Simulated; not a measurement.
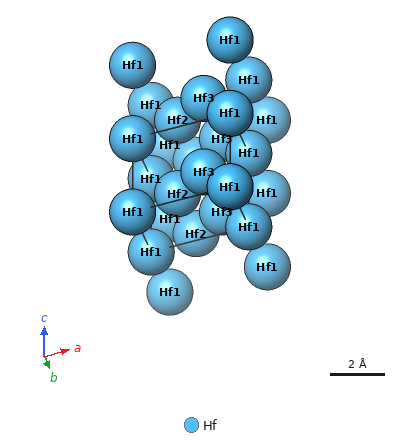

Figure 1. The input geometry (spheres-only view of the cell of the calculation, repeated 1 × 2 × 2, seen at an oblique angle; atoms are numbered from 1 in the order of the input).

## Hf: geometry relaxation

- system: Hf (3 atoms in the cell)
- method: DFT, PBE, PAW with the program's default frozen-core files, scalar-relativistic, no spin polarisation

Its volume is 0.80 times that of the source entry. It belongs to a series of runs on one base structure; here: shape and atoms relaxed at 0.8 of the volume. Figures and captions count atoms from 1; the log counts them from 0 in places.

### Input file
```yaml
crystal:
  lattice:
    - [4.6354813024, 0.0, 0.0]
    - [-2.3177406512, 4.0144445666, 0.0]
    - [0.0, 0.0, 2.8805172282]
  atoms:
    - { symbol: Hf, position: [0.0, 0.0, 0.0] }
    - { symbol: Hf, position: [0.3333333333, 0.6666666667, 0.5] }
    - { symbol: Hf, position: [0.6666666667, 0.3333333333, 0.5] }
kpoints:
  mp_grid: { grid: [8, 8, 11] }
scf:
  occupations: { method: fermi_dirac, width: 0.08 }
hamiltonian:
  xc: pbe
  pseudopotentials: { kind: paw }
output:
  forces: true
  stress: true
relax:
  f_tol: 0.005
  max_steps: 30
  cell: { stress_tol: 0.11, fix: [volume] }
```

Machine: 1 thread of Arm Neoverse V2, 24 GiB of memory available, shared host.

Run as:
```bash
dft run input.yaml --threads 1 --pin off --max-ram 3072MiB --backend cpu --events-out ev --progress --plain --runs-dir out
```

### Output
```
Engine: dft, aarch64-unknown-linux-gnu
Pseudopotentials: kind: paw
Pseudopotential: Hf, paw, valence charge 26, recommended cutoff 420 eV (normal), Hf.paw
Functional definition: PBE
  parameter kappa = 0.804
  parameter beta = 0.06672455060314922
  exchange = pbe_x(kappa = kappa, mu = beta*pi^2/3)
  correlation = pbe_c(beta = beta)
Crystal: 3 atoms, lattice volume = 53.603 Å³
Basis set: ecut = 420 eV, 1071 PW (Γ), exchange–correlation on 64×64×40 points (8 copies of the dense FFT grid, shifted against one another)
Bands: 47, of which v1, the nominal top of the filled ones, is band 39 counted from 1 (38 counted from 0)
Symmetry: 24 space group operations
Space group: P6/mmm (ITA 191), of the structure as read, at distance tolerance 3.8e-5 Å
k-points: 60 of 704
Non-local potential: Hf, projectors of the file, l = 0: 3, l = 1: 2, l = 2: 2, l = 3: 3
PAW form: soft (Blöchl's): semilocal exchange-correlation on the pseudo side does not see the compensation charge
PAW one-centre angular grid: Hf, 590 points (default); XC on 64 Gauss nodes
Initial density: superposition of atomic densities (neutral atoms: chi_scale 0, normalization atom), corrected by the library's trained network
Initial wavefunctions: pseudopotential atomic-orbital guess
Functional: x = pbe(κ = 0.804, μ = 0.2195149727645171), c = pbe(β = 0.06672455060314922)
SCF iter   1: F=—  HF=-47162.768129 eV  |F-HF|=—  |Δ(HF+E_count)|=         —  Δρ=1.14e-2  dr2=1.78e-1  ethr=1.77e-3  ⟨swp⟩=5.6  Hψ=8834  notcnv=0  defer=2
preconditioner: auto → Kerker (q_TF=auto, 2.904 Å⁻¹)  [metal: Δε(μ)=0.041 eV  Ē_g=17.446 eV  σ=0.080 eV  W_gap=0.13  n_scr=26 (ndim 8)  ℏωp=43.0 eV  f_vac=0.000  D(μ)=1.79/eV (n_scr^D=8)]
SCF iter   2: F=—  HF=-47162.740069 eV  |F-HF|=—  |Δ(HF+E_count)|=   2.81e-2  Δρ=5.32e-3  dr2=2.76e-2  ethr=2.28e-4  ⟨swp⟩=1.9  Hψ=3545  notcnv=0  defer=20
SCF iter   3: F=—  HF=-47162.735761 eV  |F-HF|=—  |Δ(HF+E_count)|=   4.31e-3  Δρ=2.06e-3  dr2=3.51e-3  ethr=3.54e-5  ⟨swp⟩=2.0  Hψ=4332  notcnv=0  defer=20
SCF iter   4: F=—  HF=-47162.733366 eV  |F-HF|=—  |Δ(HF+E_count)|=   2.39e-3  Δρ=1.15e-3  dr2=7.31e-4  ethr=4.51e-6  ⟨swp⟩=2.4  Hψ=5209  notcnv=0  defer=20
SCF iter   5: F=—  HF=-47162.733456 eV  |F-HF|=—  |Δ(HF+E_count)|=   8.97e-5  Δρ=4.18e-4  dr2=5.62e-5  ethr=9.37e-7  ⟨swp⟩=2.1  Hψ=5143  notcnv=0  defer=20
SCF iter   6: F=—  HF=-47162.733412 eV  |F-HF|=—  |Δ(HF+E_count)|=   4.41e-5  Δρ=1.43e-4  dr2=6.33e-6  ethr=7.21e-8  ⟨swp⟩=3.0  Hψ=5652  notcnv=0  defer=22
SCF iter   7: F=—  HF=-47162.733437 eV  |F-HF|=—  |Δ(HF+E_count)|=   2.53e-5  Δρ=6.25e-5  dr2=1.02e-6  ethr=8.11e-9  ⟨swp⟩=3.2  Hψ=6184  notcnv=0  defer=22
SCF iter   8: F=—  HF=-47162.733438 eV  |F-HF|=—  |Δ(HF+E_count)|=   1.23e-6  Δρ=2.13e-5  dr2=2.53e-7  ethr=1.31e-9  ⟨swp⟩=3.0  Hψ=5600  notcnv=0  defer=22
SCF iter   9: F=-47162.733438 eV  HF=-47162.733438 eV  |F-HF|=7.95e-9  |Δ(HF+E_count)|=   5.08e-7  Δρ=3.74e-6  dr2=8.95e-9  ethr=1.28e-10  ⟨swp⟩=6.9  Hψ=14826  notcnv=0
SCF 1 converged in 9 iterations: F = -47162.733438 eV  dr2 = 8.95e-9
  greatest PAW one-centre occupation: 0.999 electrons in one spin orbital (limit 2), on the Hf atom at site 0 (counted from 0), in its partial waves of l = 0
relax step   1: F+E_penalty+E_count = -47162.73343790 eV  Δ(F+E_penalty+E_count) = +0.000e0 eV  max|allowed force component| = 1.480e-16 eV/Å  Δτ_max = 0.0000 Å  P = +35.355 GPa  Ω = 53.603 Å³  fix = [volume]  reactions: volume +35.355 GPa  (9 SCF iters, dr2 threshold 1.00e-7 eV, accepted)
Basis set: ecut = 420 eV, 1047 PW (Γ), exchange–correlation on 64×64×40 points (8 copies of the dense FFT grid, shifted against one another)
Initial density: handed on by an earlier stage of this run
Initial wavefunctions: those handed on with the density
iter 1 solved again at ethr=3.91e-8 eV; its pass at ethr=3.10e-3 eV (dr2=3.05e-5 eV) is discarded
SCF iter   1: F=—  HF=-47162.733378 eV  |F-HF|=—  |Δ(HF+E_count)|=         —  Δρ=2.18e-4  dr2=3.61e-5  ethr=3.91e-8  ⟨swp⟩=2.7  Hψ=12476  notcnv=0
preconditioner: auto → Kerker (q_TF=auto, 2.904 Å⁻¹)  [metal: Δε(μ)=0.037 eV  Ē_g=17.462 eV  σ=0.080 eV  W_gap=0.12  n_scr=26 (ndim 8)  ℏωp=43.0 eV  f_vac=0.000  D(μ)=2.06/eV (n_scr^D=8)]
SCF iter   2: F=—  HF=-47162.733410 eV  |F-HF|=—  |Δ(HF+E_count)|=   3.19e-5  Δρ=1.28e-4  dr2=1.07e-5  ethr=3.91e-8  ⟨swp⟩=1.6  Hψ=2886  notcnv=0
SCF iter   3: F=—  HF=-47162.733407 eV  |F-HF|=—  |Δ(HF+E_count)|=   2.75e-6  Δρ=3.51e-5  dr2=9.71e-7  ethr=1.37e-8  ⟨swp⟩=2.0  Hψ=4440  notcnv=0
SCF iter   4: F=—  HF=-47162.733406 eV  |F-HF|=—  |Δ(HF+E_count)|=   6.99e-7  Δρ=1.94e-5  dr2=4.05e-7  ethr=1.24e-9  ⟨swp⟩=2.1  Hψ=5206  notcnv=0
SCF iter   5: F=-47162.733406 eV  HF=-47162.733406 eV  |F-HF|=2.94e-8  |Δ(HF+E_count)|=   1.00e-7  Δρ=6.04e-6  dr2=2.90e-8  ethr=1.16e-10  ⟨swp⟩=5.1  Hψ=13865  notcnv=0
SCF 2 converged in 5 iterations: F = -47162.733406 eV  dr2 = 2.90e-8
relax step   2: F+E_penalty+E_count = -47162.73340632 eV  Δ(F+E_penalty+E_count) = +3.158e-5 eV  max|allowed force component| = 4.256e-16 eV/Å  Δτ_max = 0.0000 Å  P = +35.359 GPa  Ω = 53.603 Å³  energy of the carried Pulay correction = +5.659e-6 eV  fix = [volume]  (5 SCF iters, dr2 threshold 9.04e-8 eV, rejected (line search))
iter 1 solved again at ethr=1.42e-8 eV; its pass at ethr=3.10e-3 eV (dr2=1.11e-5 eV) is discarded
SCF iter   1: F=—  HF=-47162.733435 eV  |F-HF|=—  |Δ(HF+E_count)|=         —  Δρ=1.30e-4  dr2=1.30e-5  ethr=1.42e-8  ⟨swp⟩=2.6  Hψ=12256  notcnv=0
preconditioner: auto → Kerker (q_TF=auto, 2.904 Å⁻¹)  [metal: Δε(μ)=0.028 eV  Ē_g=17.461 eV  σ=0.080 eV  W_gap=0.09  n_scr=26 (ndim 8)  ℏωp=43.0 eV  f_vac=0.000  D(μ)=2.06/eV (n_scr^D=8)]
SCF iter   2: F=—  HF=-47162.733475 eV  |F-HF|=—  |Δ(HF+E_count)|=   4.04e-5  Δρ=7.45e-5  dr2=3.49e-6  ethr=1.42e-8  ⟨swp⟩=1.7  Hψ=2943  notcnv=0
SCF iter   3: F=—  HF=-47162.733471 eV  |F-HF|=—  |Δ(HF+E_count)|=   3.97e-6  Δρ=2.49e-5  dr2=4.93e-7  ethr=4.47e-9  ⟨swp⟩=2.0  Hψ=4436  notcnv=0
SCF iter   4: F=—  HF=-47162.733471 eV  |F-HF|=—  |Δ(HF+E_count)|=   4.11e-7  Δρ=1.17e-5  dr2=1.40e-7  ethr=6.32e-10  ⟨swp⟩=2.0  Hψ=5194  notcnv=0
SCF iter   5: F=—  HF=-47162.733471 eV  |F-HF|=—  |Δ(HF+E_count)|=   3.26e-8  Δρ=2.98e-6  dr2=5.67e-9  ethr=1.80e-10  ⟨swp⟩=2.0  Hψ=3180  notcnv=0
SCF iter   6: F=—  HF=-47162.733471 eV  |F-HF|=—  |Δ(HF+E_count)|=   1.48e-9  Δρ=1.03e-6  dr2=4.49e-10  ethr=7.26e-12  ⟨swp⟩=2.5  Hψ=5432  notcnv=0
SCF iter   7: F=—  HF=-47162.733471 eV  |F-HF|=—  |Δ(HF+E_count)|=  1.46e-10  Δρ=6.41e-7  dr2=1.92e-10  ethr=1.00e-12  ⟨swp⟩=6.9  Hψ=15262  notcnv=0
SCF iter   8: F=-47162.733471 eV  HF=-47162.733471 eV  |F-HF|=7.28e-11  |Δ(HF+E_count)|=  1.75e-10  Δρ=2.21e-7  dr2=3.03e-11  ethr=1.00e-12  ⟨swp⟩=6.0  Hψ=13075  notcnv=0
SCF 3 converged in 8 iterations: F = -47162.733471 eV  dr2 = 3.03e-11
relax step   3: F+E_penalty+E_count = -47162.73347098 eV  Δ(F+E_penalty+E_count) = -3.309e-5 eV  max|allowed force component| = 8.635e-17 eV/Å  Δτ_max = 0.0000 Å  P = +35.356 GPa  Ω = 53.603 Å³  energy of the carried Pulay correction = +2.280e-6 eV  fix = [volume]  reactions: volume +35.356 GPa  (8 SCF iters, accepted)
Initial wavefunctions: pseudopotential atomic-orbital guess (no wavefunctions were taken with the density)
iter 1 solved again at ethr=5.52e-9 eV; its pass at ethr=3.10e-3 eV (dr2=4.31e-6 eV) is discarded
SCF iter   1: F=—  HF=-47162.733432 eV  |F-HF|=—  |Δ(HF+E_count)|=         —  Δρ=8.08e-7  dr2=7.75e-11  ethr=5.52e-9  ⟨swp⟩=6.0  Hψ=21350  notcnv=0
eigensolver tolerance schedule: the retry pair's looser diagonalisation over-reported the residual by 55581.63 of it (diagonalisation noise at 0.11 of the residual, at the tolerance the schedule requests for it); recorded, not acted on — ethr = c·dr2/N_el stays at c = 1.0e-1
preconditioner: auto → Kerker (q_TF=auto, 2.904 Å⁻¹)  [metal: Δε(μ)=0.029 eV  Ē_g=17.461 eV  σ=0.080 eV  W_gap=0.09  n_scr=26 (ndim 8)  ℏωp=43.0 eV  f_vac=0.000  D(μ)=2.06/eV (n_scr^D=8)]
SCF iter   2: F=-47162.733470 eV  HF=-47162.733470 eV  |F-HF|=2.18e-11  |Δ(HF+E_count)|=   3.84e-5  Δρ=4.53e-7  dr2=3.32e-11  ethr=1.00e-12  ⟨swp⟩=10.8  Hψ=19267  notcnv=0
SCF 4 converged in 2 iterations: F = -47162.733470 eV  dr2 = 3.32e-11
relax step   4: F+E_penalty+E_count = -47162.73347024 eV  Δ(F+E_penalty+E_count) = +7.462e-7 eV  max|allowed force component| = 2.220e-16 eV/Å  Δτ_max = 0.0000 Å  P = +35.357 GPa  Ω = 53.603 Å³  fix = [volume]  reactions: volume +35.357 GPa  stress off target by 4.54e-4 GPa on what of the cell is left free  SCF on the basis re-selected at this cell (its energy is not comparable with the rows above)  (2 SCF iters)
```

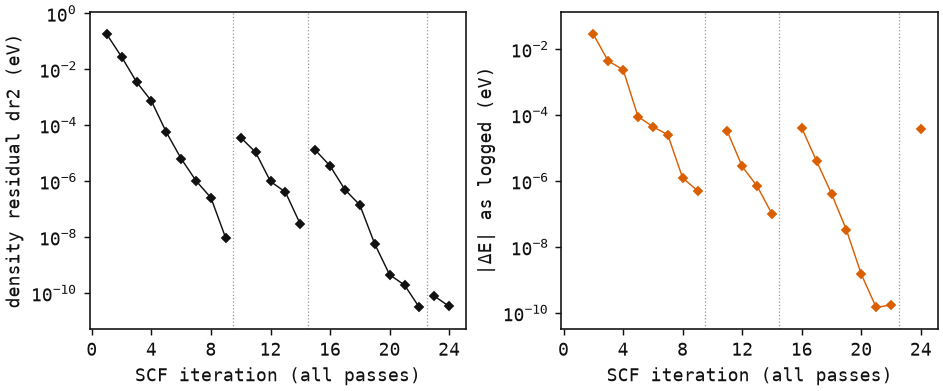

Figure 2. Convergence of the self-consistent field: density residual dr2 and size of the energy change against the SCF iteration. The dotted lines part the SCF passes of the relaxation: geometry steps, rejected trials and re-solves on a re-selected basis. The passes take 9, 5, 8 and 2 iterations.

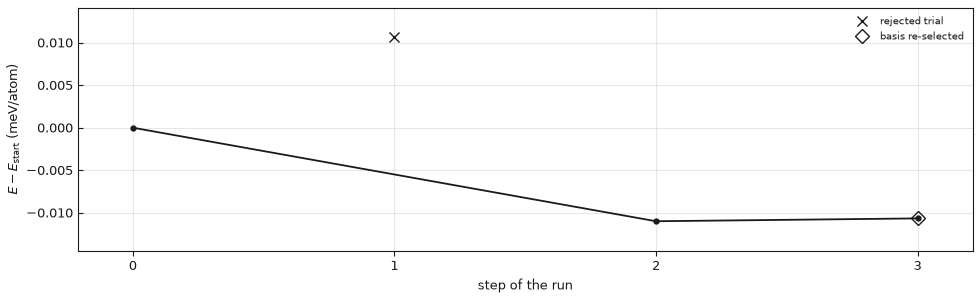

Figure 3. Progress of the relaxation, step by step (the first geometry is step 0 here and step 1 in the log). Over 2 geometry steps the energy falls by next to nothing (0.0 meV per atom). All forces vanish by symmetry, so only the cell relaxes. Pressure: 35.35 GPa at the start and 35.36 GPa at the end. The line search rejected the trial step at point 1 (counted from 0) and went back. The atoms keep their places relative to the cell (all moves are under 0.005 Å). The space group stays P6/mmm (No. 191). A last SCF at the same geometry on a re-selected plane-wave basis shifts the energy by +0.0 meV per atom. (Atoms are counted from 1 in the order of the input.)

```
basis re-selected at this cell: Δ(F+E_penalty+E_count) = +7.462e-7 eV, ΔP = +0.000 GPa vs the last step (what re-selecting the basis moved, of the pressure what is left beyond the Pulay correction that the steps carried, after the strain that the cell walked since its last selection, with what the two solves' SCF thresholds leave and, on support functions, any second-order correction that the steps lacked; it is no measure of the basis error at this ecutwfc). This SCF's stress stands 4.54e-4 GPa from its target on what of the cell is left free (relax.cell.stress_tol is 1.10e-1 GPa) and its largest allowed force component is 2.22e-16 eV/Å (relax.f_tol is 5.00e-3 eV/Å): within both
SCF converged after 2 iterations
Free energy (F): -47162.733470 eV
Harris-Foulkes:  -47162.733470 eV  (|F-HF|=2.18e-11)
Internal energy: -47162.688712 eV  (E = F + TS)
E sigma→0 (E₀):  -47162.711091 eV
Entropy (-TS):   -0.044759 eV (-14.920 meV/atom)
Fermi energy:    25.134300 eV
--- Per-component energies (eV) ---
  E_band       = 555.804651
  E_kinetic    = 1303.464141
  E_local      = -13412.839631  (includes V_loc(G=0)·N_el)
  E_nonlocal   = -3729.553378
  E_hartree    = 6479.515855
  E_xc         = -911.288567
  E_vxc        = -813.183234  (∫ρ·V_xc dr)
  E_paw        = -20790.941366  (= ΣΔE_a)
  E_vpaw       = 4248.884504  (= ΣTr[D̂ρ^β])
  E_aug_tail   = -0.000004  (compensation charges beyond the density's cutoff)
  E_ewald      = -16101.045763
  E_smearing   = -0.044759  (= −TS)
  E_closure    = 0.000000  (closes the sum)
  Σ components = -47162.733470   (vs F -47162.733470, Δ=0.00e0)
--- Forces (eV/Å), atoms counted from 1 ---
  atom   1  Hf    -0.00000000    -0.00000000     0.00000000
  atom   2  Hf     0.00000000     0.00000000     0.00000000
  atom   3  Hf     0.00000000    -0.00000000     0.00000000
  max |Σ_I F_I| component: 8.41e-30 eV/Å
--- Stress (GPa, compression-positive) ---
       35.356760       0.000000       0.000000
       -0.000000      35.356760       0.000000
        0.000000       0.000000      35.356080
  P = ⅓ Tr σ = 35.3565 GPa (353.565 kbar)
--- Relaxed structure (3 steps of the walk, 2 accepted, 1 SCFs on fresh bases) ---
  F+E_penalty+E_count = -47162.73347024 eV   max|allowed force component| = 2.220e-16 eV/Å   (the final SCF, on the basis selected at the relaxed cell)
  cell:  # Å, volume = 53.6032 Å³
    - [4.633981373367017, 0.0, 0.0]
    - [-2.3169906866835084, 4.013145589999738, 0.0]
    - [0.0, 0.0, 2.8823822640029837]
  atoms:
    - { symbol: Hf, position: [-1.1145984556709437e-34, -1.3326390020564906e-36, 0.0] }
    - { symbol: Hf, position: [0.33333333333333326, 0.6666666666666665, 0.5] }
    - { symbol: Hf, position: [0.6666666666666666, 0.33333333333333326, 0.5] }
```

### Trajectory as extended XYZ (Å, eV, eV/Å), 4 frames, from step=1 to step=4
```
3
Lattice="4.6355 0.0000 0.0000 -2.3177 4.0144 0.0000 0.0000 0.0000 2.8805" Properties=species:S:1:pos:R:3:forces:R:3 step=1 energy=-47162.73344 pressure_GPa=35.35
Hf    0.0000    0.0000    0.0000    0.0000   0.0000   0.0000
Hf    0.0000    2.6763    1.4403    0.0000   0.0000   0.0000
Hf    2.3177    1.3381    1.4403    0.0000   0.0000   0.0000
3
Lattice="4.6318 0.0000 0.0000 -2.3159 4.0112 0.0000 0.0000 0.0000 2.8851" Properties=species:S:1:pos:R:3:forces:R:3 step=2 energy=-47162.73341 pressure_GPa=35.36 accepted=F
Hf    0.0000    0.0000    0.0000    0.0000   0.0000   0.0000
Hf    0.0000    2.6741    1.4426    0.0000   0.0000   0.0000
Hf    2.3159    1.3371    1.4426    0.0000   0.0000   0.0000
3
Lattice="4.6340 0.0000 0.0000 -2.3170 4.0131 0.0000 0.0000 0.0000 2.8824" Properties=species:S:1:pos:R:3:forces:R:3 step=3 energy=-47162.73347 pressure_GPa=35.36
Hf    0.0000    0.0000    0.0000    0.0000   0.0000   0.0000
Hf    0.0000    2.6754    1.4412    0.0000   0.0000   0.0000
Hf    2.3170    1.3377    1.4412    0.0000   0.0000   0.0000
3
Lattice="4.6340 0.0000 0.0000 -2.3170 4.0131 0.0000 0.0000 0.0000 2.8824" Properties=species:S:1:pos:R:3:forces:R:3 step=4 energy=-47162.73347 pressure_GPa=35.36
Hf    0.0000    0.0000    0.0000    0.0000   0.0000   0.0000
Hf    0.0000    2.6754    1.4412    0.0000   0.0000   0.0000
Hf    2.3170    1.3377    1.4412    0.0000   0.0000   0.0000
```

### Summary

- outcome: converged
- space group (tolerance 0.01 Å): P6/mmm (191)
- electrons treated: 78
- free energy: −47162.7335 eV
- Fermi energy: 25.134 eV
- pressure: 35.36 GPa
- final volume: 53.60 Å³
- largest force (length of the vector) at the end: under 0.001 eV/Å
- final cell: a = 4.634 Å, b = 4.634 Å, c = 2.882 Å, α = 90.00°, β = 90.00°, γ = 120.00°
- wall time: 27 s
- peak memory: 0.39 GiB

### Notes

Spin–orbit coupling is left out, which matters for Hf. The cell is under a pressure of 35 GPa at this level, so it is not at its volume of zero pressure.
